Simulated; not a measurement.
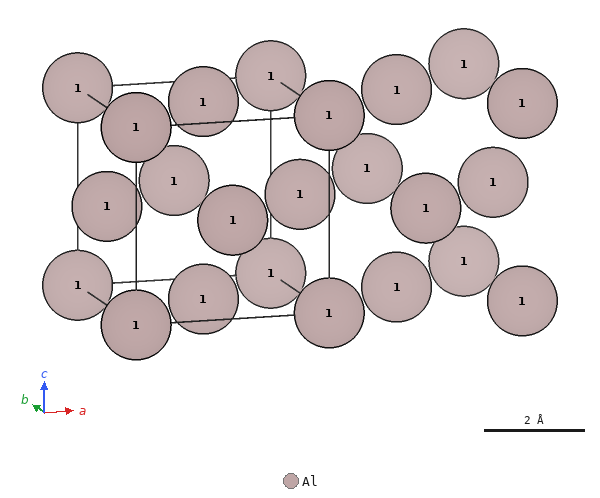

**Figure 1.** The structure as given in the input (spheres-only view of the cell 4 times as large as that of the calculation, set on its symmetry axes, repeated 2 × 1 × 1, seen slightly off an axis; atoms are numbered from 1 in the order of the input).

**Run report: Al, geometry relaxation**

The run: geometry relaxation of Al (Fm-3m, 1 atom in the cell). Method and program: DFT, PBE, PAW with the program's default frozen-core files, scalar-relativistic, no spin polarisation.

The structure was built on a prototype by a generator; it need not be a known phase. It belongs to a series of runs on one base structure; here: bulk cell relaxed. Figures and captions count atoms from 1; the log counts them from 0 in places.

**Input file**
```yaml
crystal:
  lattice:
    - [0.0, 2.0199666694, 2.0199666694]
    - [2.0199666694, 0.0, 2.0199666694]
    - [2.0199666694, 2.0199666694, 0.0]
  atoms:
    - { symbol: Al, position: [0.0, 0.0, 0.0] }
kpoints:
  mp_grid: { grid: [18, 18, 18] }
scf:
  occupations: { method: fermi_dirac, width: 0.08 }
hamiltonian:
  xc: pbe
  pseudopotentials: { kind: paw }
output:
  forces: true
  stress: true
  write_density: true
  write_potential: true
  elf: true
  volumetric_format: npy
relax:
  f_tol: 0.005
  max_steps: 40
  cell: {}
```

Run on 2 threads of Arm Neoverse V2, 24 GiB of memory available, shared host.

Run as:
```bash
dft run input.yaml --threads 2 --pin off --max-ram 4096MiB --backend cpu --events-out ev --progress --plain --runs-dir out
```

**What the program printed**
```
Engine: dft, aarch64-unknown-linux-gnu
Pseudopotentials: kind: paw
Pseudopotential: Al, paw, valence charge 3, recommended cutoff 420 eV (normal), Al.paw
Functional definition: PBE
  parameter kappa = 0.804
  parameter beta = 0.06672455060314922
  exchange = pbe_x(kappa = kappa, mu = beta*pi^2/3)
  correlation = pbe_c(beta = beta)
Crystal: 1 atoms, lattice volume = 16.484 Å³
Basis set: ecut = 420 eV, 331 PW (Γ), exchange–correlation on 40×40×40 points (8 copies of the dense FFT grid, shifted against one another)
Bands: 6, of which v1, the nominal top of the filled ones, is band 2 counted from 1 (1 counted from 0)
Symmetry: 48 space group operations
Space group: Fm-3m (ITA 225), of the structure as read, at distance tolerance 2.5e-5 Å
k-points: 195 of 5832
Non-local potential: Al, projectors of the file, l = 0: 2, l = 1: 2, l = 2: 1
PAW form: soft (Blöchl's): semilocal exchange-correlation on the pseudo side does not see the compensation charge
PAW one-centre angular grid: Al, 110 points (default); XC on 64 Gauss nodes
Initial density: superposition of atomic densities (neutral atoms: chi_scale 0, normalization atom), corrected by the library's trained network
Initial wavefunctions: pseudopotential atomic-orbital guess
Functional: x = pbe(κ = 0.804, μ = 0.2195149727645171), c = pbe(β = 0.06672455060314922)
SCF iter   1: F=—  HF=-537.504926 eV  |F-HF|=—  |Δ(HF+E_count)|=         —  Δρ=4.67e-4  dr2=1.05e-5  ethr=1.77e-3  ⟨swp⟩=4.7  Hψ=10021  notcnv=0
preconditioner: auto → none  [metal: Δε(μ)=0.004 eV  Ē_g=13.193 eV  σ=0.080 eV  W_gap=0.01  n_scr=0 (ndim 8)  ℏωp=15.8 eV  f_vac=0.000  D(μ)=0.47/eV (n_scr^D=0)]
SCF iter   2: F=—  HF=-537.504970 eV  |F-HF|=—  |Δ(HF+E_count)|=   4.39e-5  Δρ=2.36e-4  dr2=2.47e-6  ethr=3.50e-7  ⟨swp⟩=2.0  Hψ=2992  notcnv=0  defer=1
iter 3 did not close the SCF: its close was put off for the readings that it lacked (scf_convergence_deferred on its scf_iter line)
SCF iter   3: F=-537.504981 eV  HF=-537.504981 eV  |F-HF|=5.18e-10  |Δ(HF+E_count)|=   1.07e-5  Δρ=1.46e-5  dr2=3.12e-8  ethr=8.25e-8  ⟨swp⟩=2.0  Hψ=1402  notcnv=0  defer=1
iter 4 did not close the SCF: its close was put off for the readings that it lacked (scf_convergence_deferred on its scf_iter line)
SCF iter   4: F=-537.504981 eV  HF=-537.504981 eV  |F-HF|=7.39e-10  |Δ(HF+E_count)|=  9.31e-10  Δρ=4.56e-6  dr2=3.58e-9  ethr=1.04e-9  ⟨swp⟩=1.0  Hψ=1111  notcnv=0  defer=1
iter 5 did not close the SCF: its close was put off for the readings that it lacked (scf_convergence_deferred on its scf_iter line)
SCF iter   5: F=-537.504981 eV  HF=-537.504981 eV  |F-HF|=1.23e-11  |Δ(HF+E_count)|=  6.63e-10  Δρ=4.75e-7  dr2=4.30e-11  ethr=1.19e-10  ⟨swp⟩=1.0  Hψ=1111  notcnv=0  defer=1
SCF iter   6: F=-537.504981 eV  HF=-537.504981 eV  |F-HF|=5.68e-13  |Δ(HF+E_count)|=  8.75e-12  Δρ=1.07e-7  dr2=2.21e-12  ethr=1.43e-12  ⟨swp⟩=3.0  Hψ=3408  notcnv=0
SCF 1 converged in 6 iterations: F = -537.504981 eV  dr2 = 2.21e-12
  greatest PAW one-centre occupation: 0.446 electrons in one spin orbital (limit 2), on the Al atom at site 0 (counted from 0), in its partial waves of l = 0
relax step   1: F+E_penalty+E_count = -537.50498064 eV  Δ(F+E_penalty+E_count) = +0.000e0 eV  max|allowed force component| = 0.000e0 eV/Å  Δτ_max = 0.0000 Å  P = +0.060 GPa  Ω = 16.484 Å³  (6 SCF iters, accepted)
Crystal: 1 atoms, lattice volume = 16.498 Å³
Initial density: handed on by an earlier stage of this run
Initial wavefunctions: those handed on with the density
iter 1 solved again at ethr=2.68e-9 eV; its pass at ethr=3.10e-3 eV (dr2=8.05e-8 eV) is discarded
SCF iter   1: F=—  HF=-537.504953 eV  |F-HF|=—  |Δ(HF+E_count)|=         —  Δρ=2.31e-5  dr2=8.83e-8  ethr=2.68e-9  ⟨swp⟩=2.6  Hψ=11009  notcnv=0
preconditioner: auto → none  [metal: Δε(μ)=0.005 eV  Ē_g=13.186 eV  σ=0.080 eV  W_gap=0.01  n_scr=0 (ndim 8)  ℏωp=15.8 eV  f_vac=0.000  D(μ)=0.47/eV (n_scr^D=0)]
SCF iter   2: F=—  HF=-537.504977 eV  |F-HF|=—  |Δ(HF+E_count)|=   2.35e-5  Δρ=1.12e-5  dr2=2.09e-8  ethr=2.68e-9  ⟨swp⟩=1.0  Hψ=1170  notcnv=0
SCF iter   3: F=-537.504976 eV  HF=-537.504976 eV  |F-HF|=1.49e-11  |Δ(HF+E_count)|=   2.58e-8  Δρ=3.70e-7  dr2=9.15e-12  ethr=2.99e-10  ⟨swp⟩=5.1  Hψ=3002  notcnv=0
SCF 2 converged in 3 iterations: F = -537.504976 eV  dr2 = 9.15e-12
relax step   2: F+E_penalty+E_count = -537.50497650 eV  Δ(F+E_penalty+E_count) = +4.139e-6 eV  max|allowed force component| = 0.000e0 eV/Å  Δτ_max = 0.0000 Å  P = -0.007 GPa  Ω = 16.498 Å³  energy of the carried Pulay correction = -6.467e-6 eV  (3 SCF iters, accepted)
Initial wavefunctions: pseudopotential atomic-orbital guess (no wavefunctions were taken with the density)
iter 1 solved again at ethr=3.95e-9 eV; its pass at ethr=3.10e-3 eV (dr2=1.19e-7 eV) is discarded
SCF iter   1: F=—  HF=-537.504961 eV  |F-HF|=—  |Δ(HF+E_count)|=         —  Δρ=1.43e-6  dr2=7.28e-11  ethr=3.95e-9  ⟨swp⟩=3.1  Hψ=13676  notcnv=0
SCF iter   2: F=-537.504985 eV  HF=-537.504985 eV  |F-HF|=4.05e-11  |Δ(HF+E_count)|=   2.36e-5  Δρ=4.73e-7  dr2=3.88e-12  ethr=1.00e-12  ⟨swp⟩=3.9  Hψ=5471  notcnv=0
SCF 3 converged in 2 iterations: F = -537.504985 eV  dr2 = 3.88e-12
relax step   3: F+E_penalty+E_count = -537.50498501 eV  Δ(F+E_penalty+E_count) = -8.508e-6 eV  max|allowed force component| = 0.000e0 eV/Å  Δτ_max = 0.0000 Å  P = -0.007 GPa  Ω = 16.498 Å³  stress off target by 6.69e-3 GPa  SCF on the basis re-selected at this cell (its energy is not comparable with the rows above)  (2 SCF iters)
```

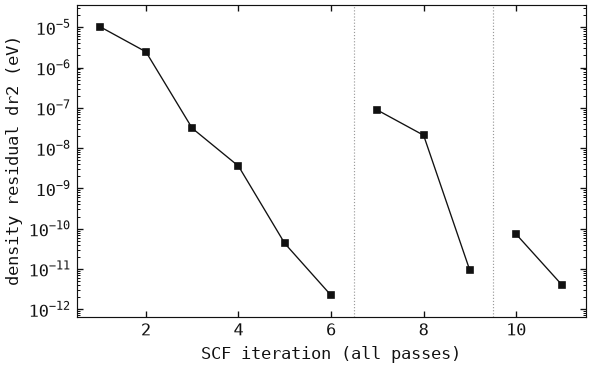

**Figure 2.** Convergence of the self-consistent field: density residual dr2 against the SCF iteration. The dotted lines part the SCF passes of the relaxation: geometry steps, rejected trials and re-solves on a re-selected basis. The passes take 6, 3 and 2 iterations.

```
basis re-selected at this cell: Δ(F+E_penalty+E_count) = -8.508e-6 eV, ΔP = +0.001 GPa vs the last step (what re-selecting the basis moved, of the pressure what is left beyond the Pulay correction that the steps carried, after the strain that the cell walked since its last selection, with what the two solves' SCF thresholds leave and, on support functions, any second-order correction that the steps lacked; it is no measure of the basis error at this ecutwfc). This SCF's stress stands 6.69e-3 GPa from its target on what of the cell is left free (relax.cell.stress_tol is 5.00e-2 GPa) and its largest allowed force component is 0.00e0 eV/Å (relax.f_tol is 5.00e-3 eV/Å): within both
SCF converged after 2 iterations
Free energy (F): -537.504985 eV
Harris-Foulkes:  -537.504985 eV  (|F-HF|=4.05e-11)
Internal energy: -537.495391 eV  (E = F + TS)
E sigma→0 (E₀):  -537.500188 eV
Entropy (-TS):   -0.009594 eV (-9.594 meV/atom)
Fermi energy:    7.932487 eV
--- Per-component energies (eV) ---
  E_band       = 10.578049
  E_kinetic    = 22.774981
  E_local      = 9.899494  (includes V_loc(G=0)·N_el)
  E_nonlocal   = 10.310287
  E_hartree    = 0.104362
  E_xc         = -39.731134
  E_vxc        = -28.956607  (∫ρ·V_xc dr)
  E_paw        = -467.335735  (= ΣΔE_a)
  E_vpaw       = -3.658826  (= ΣTr[D̂ρ^β])
  E_aug_tail   = -0.000002  (compensation charges beyond the density's cutoff)
  E_ewald      = -73.517643
  E_smearing   = -0.009594  (= −TS)
  E_closure    = -0.000000  (closes the sum)
  Σ components = -537.504985   (vs F -537.504985, Δ=0.00e0)
--- Forces (eV/Å), atoms counted from 1 ---
  atom   1  Al     0.00000000     0.00000000     0.00000000
  max |Σ_I F_I| component: 1.16e-33 eV/Å
--- Stress (GPa, compression-positive) ---
       -0.006689       0.000000       0.000000
        0.000000      -0.006689       0.000000
        0.000000       0.000000      -0.006689
  P = ⅓ Tr σ = -0.0067 GPa (-0.067 kbar)
--- Band table (eV; the first three rows and the last of 195) ---
  k-point 0: bands = ["-3.1824", "20.4679", "20.4679", "20.4679", "22.0626", "22.0626"]
  k-point 1: bands = ["-3.0985", "18.9961", "20.1780", "20.1780", "22.4813", "22.4813"]
  k-point 2: bands = ["-2.8472", "16.7953", "19.6866", "19.6866", "22.6821", "23.3294"]
  k-point 194: bands = ["6.6642", "7.5874", "7.9335", "9.2792", "22.3661", "23.7406"]
--- Relaxed structure (2 steps of the walk, 2 accepted, 1 SCFs on fresh bases) ---
  F+E_penalty+E_count = -537.50498501 eV   max|allowed force component| = 0.000e0 eV/Å   (the final SCF, on the basis selected at the relaxed cell)
  cell:  # Å, volume = 16.4982 Å³
    - [-2.675070317270185e-34, 2.0205472809965186, 2.0205472809965186]
    - [2.0205472809965186, -2.8024546180925747e-34, 2.0205472809965186]
    - [2.0205472809965186, 2.0205472809965186, -1.6559959106910668e-34]
  atoms:
    - { symbol: Al, position: [0.0, 0.0, 0.0] }
```

**File rho_z.tsv**
```
# z_ang	rho[e/angstrom^3]
# format = dft-planar-average/11
# lattice	-0.000000000	2.020547281	2.020547281
# lattice	2.020547281	-0.000000000	2.020547281
# lattice	2.020547281	2.020547281	-0.000000000
# sites	1
# site	13	0.000000000	0.000000000	0.000000000
0.000000	1.807049e-1
0.142874	1.808128e-1
0.285749	1.811993e-1
0.428623	1.820305e-1
0.571497	1.832975e-1
0.714371	1.844330e-1
0.857246	1.845480e-1
1.000120	1.832117e-1
1.142994	1.808888e-1
1.285868	1.787010e-1
1.428743	1.778062e-1
1.571617	1.787010e-1
1.714491	1.808888e-1
1.857365	1.832117e-1
2.000240	1.845480e-1
2.143114	1.844330e-1
2.285988	1.832975e-1
2.428863	1.820305e-1
2.571737	1.811993e-1
2.714611	1.808128e-1
```

**File v_z.tsv**
```
# z_ang	v_es[eV]	v_tot[eV]
# format = dft-planar-average/11
# xc	pbe
# density_cutoff_ev	1680
# datasets	Al=:simpson_from_first_knot:soft
# lattice	-0.000000000	2.020547281	2.020547281
# lattice	2.020547281	-0.000000000	2.020547281
# lattice	2.020547281	2.020547281	-0.000000000
# sites	1
# site	13	0.000000000	0.000000000	0.000000000
0.000000	5.257015e-1	-1.068043e1
0.142874	5.650741e-1	-1.057098e1
0.285749	6.966685e-1	-1.022236e1
0.428623	9.813908e-1	-9.580341e0
0.571497	1.542496e0	-8.561789e0
0.714371	2.496556e0	-7.182671e0
0.857246	3.816033e0	-5.648481e0
1.000120	5.255825e0	-4.167322e0
1.142994	6.463573e0	-2.918703e0
1.285868	7.199048e0	-2.133420e0
1.428743	7.432045e0	-1.886887e0
1.571617	7.199048e0	-2.133420e0
1.714491	6.463573e0	-2.918703e0
1.857365	5.255825e0	-4.167322e0
2.000240	3.816033e0	-5.648481e0
2.143114	2.496556e0	-7.182671e0
2.285988	1.542496e0	-8.561789e0
2.428863	9.813908e-1	-9.580341e0
2.571737	6.966685e-1	-1.022236e1
2.714611	5.650741e-1	-1.057098e1
```

**Trajectory as extended XYZ (Å, eV, eV/Å), 3 frames, from step=1 to step=3**
```
1
Lattice="0.0000 2.0200 2.0200 2.0200 0.0000 2.0200 2.0200 2.0200 0.0000" Properties=species:S:1:pos:R:3:forces:R:3 step=1 energy=-537.50498 pressure_GPa=0.06
Al    0.0000    0.0000    0.0000    0.0000   0.0000   0.0000
1
Lattice="0.0000 2.0205 2.0205 2.0205 0.0000 2.0205 2.0205 2.0205 0.0000" Properties=species:S:1:pos:R:3:forces:R:3 step=2 energy=-537.50498 pressure_GPa=-0.01
Al    0.0000    0.0000    0.0000    0.0000   0.0000   0.0000
1
Lattice="0.0000 2.0205 2.0205 2.0205 0.0000 2.0205 2.0205 2.0205 0.0000" Properties=species:S:1:pos:R:3:forces:R:3 step=3 energy=-537.50499 pressure_GPa=-0.01
Al    0.0000    0.0000    0.0000    0.0000   0.0000   0.0000
```

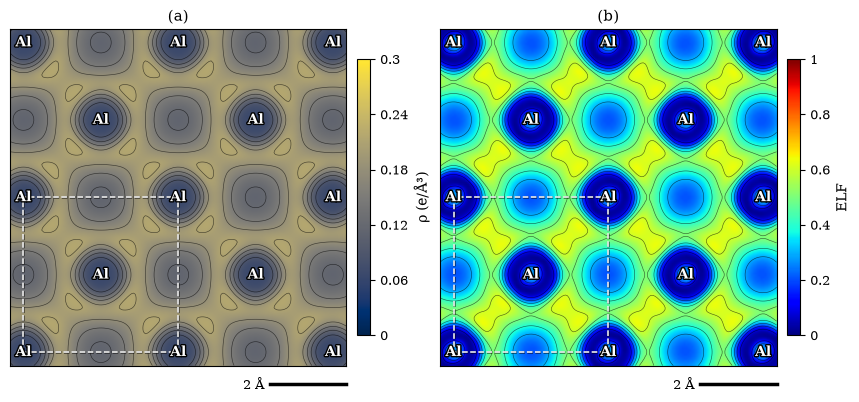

**Figure 3.** (a) valence pseudo-density; (b) ELF on the (100) plane of the conventional cell. Atoms in the plane: Al. Al–Al (2.86 Å): the density is about 0.2 e/Å³ at the midpoint; the ELF is about 0.60 at the midpoint, which marks metallic bonding. Away from the nuclei the density in this plane falls to 0.11 e/Å³ at its lowest. In a PAW calculation such maps are meaningful between the atoms, not at the nuclei.

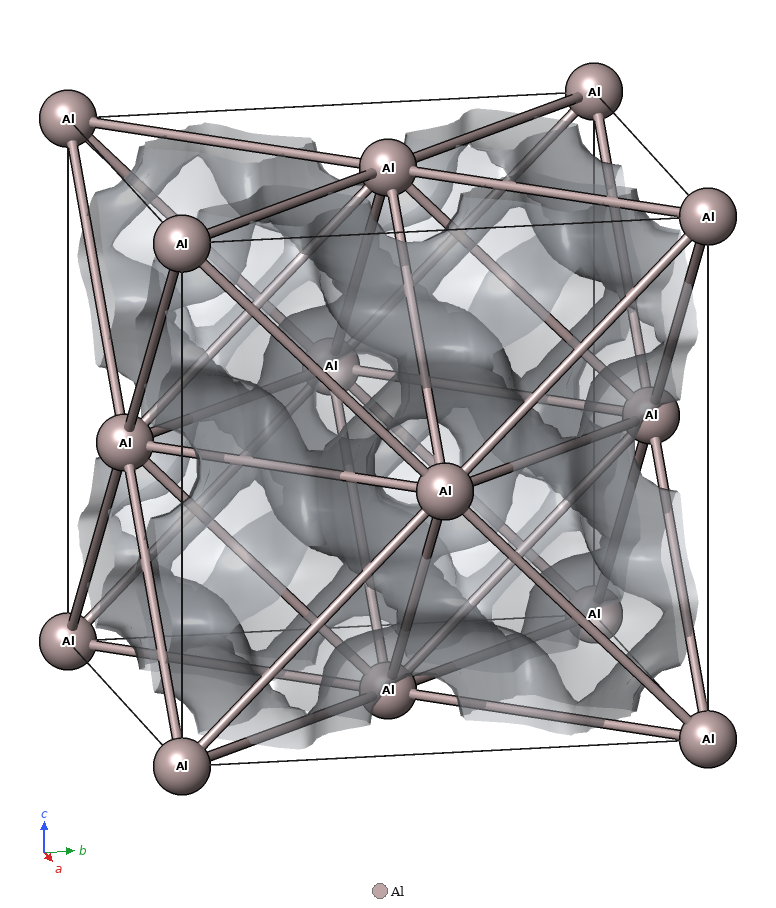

**Figure 4.** Isosurface of the ELF at 0.55 (grey), seen slightly off an axis. Only the valence region is drawn (cores and ρ < 0.01 e/Å³ removed). Sticks mark near contacts. The outline is the cell set on symmetry axes. Values along some short contacts: Al–Al (2.86 Å): the ELF is about 0.60 at the midpoint (nearly free electrons, as in a simple metal).

**Summary**

```tsv
quantity	value
outcome	converged
space group (tolerance 0.01 Å)	Fm-3m (225)
electrons treated	3
free energy	−537.5050 eV
Fermi energy	7.932 eV
pressure	−0.01 GPa
final volume	16.50 Å³
largest force (length of the vector) at the end	under 0.001 eV/Å
final cell	a = 2.857 Å, b = 2.857 Å, c = 2.857 Å, α = 60.00°, β = 60.00°, γ = 60.00°
wall time	1.5 s (CPU time 2.8 s)
peak memory	0.28 GiB
```
